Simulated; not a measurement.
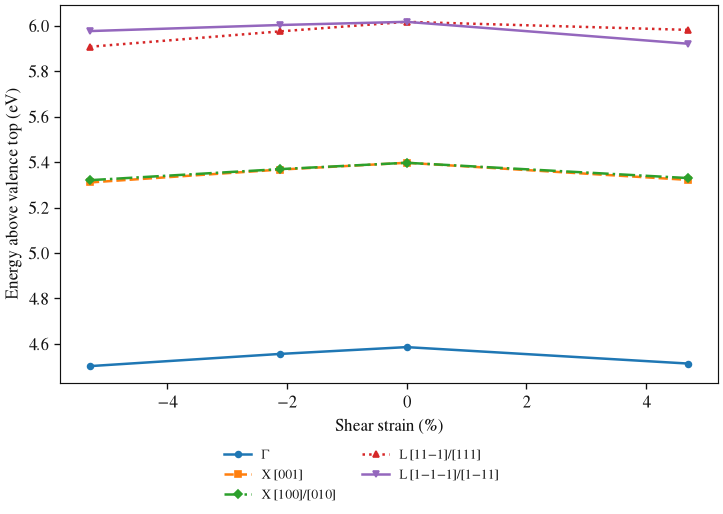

Lowest conduction level at each named k point, counted from the valence-band top at Γ.

System: rocksalt KI, space group Fm-3m, 2 atoms in the primitive cell, relaxed with r2SCAN; unstrained, cubic a = 7.089 Å. The cell is sheared in the xy plane (engineering strain); symmetry fixes the atoms. Points keep the names of the unstrained cell; those that the strain makes unlike carry their directions on the cubic axes x, y, z. Method: r2SCAN, built-in PAW set, no spin polarisation, no spin-orbit coupling, 6×6×6 k mesh, 500 eV cutoff, fixed occupations.

### How does the strain split the L points of the conduction band?

Unstrained, the L points are equivalent. At −5.29 % the lowest conduction level is 5.91 eV at L [11−1]/[111] and 5.98 eV at L [1−1−1]/[1−11] above the valence top, a splitting of 0.07 eV, or 13 meV for each 1 % of strain on average.

### Which of these conduction levels is lowest, and does that change?

The lowest is the one at Γ, over the whole range, so among these points the gap stays direct.

The values:
| strain | Γ (eV) | X [001] (eV) | X [100]/[010] (eV) | L [11−1]/[111] (eV) | L [1−1−1]/[1−11] (eV) |
| --- | --- | --- | --- | --- | --- |
| −5.29 % | 4.50 | 5.31 | 5.32 | 5.91 | 5.98 |
| −2.11 % | 4.56 | 5.37 | 5.37 | 5.97 | 6.00 |
| 0 % | 4.59 | 5.40 | 5.40 | 6.02 | 6.02 |
| +4.71 % | 4.51 | 5.32 | 5.33 | 5.98 | 5.92 |

The strain splits the threefold valence top at Γ, and levels count from its highest part. Spin-orbit coupling is left out, which matters for I. The PAW data sets were made with another functional. LDA, GGA and most meta-GGA functionals understate gaps.

Run times: 4 timed runs behind this (r2SCAN single point; inputs of 2 atoms) took 2.5 to 8.5 s of wall time each, on 2 to 4 threads of Arm Neoverse V2 (where recorded). Launch command of the longest: `dft run input.yaml --threads 4 --pin off --max-ram 3686MiB --backend cpu --events-out ev --progress --plain --runs-dir out`. Some hosts were shared, and the program was a development build.
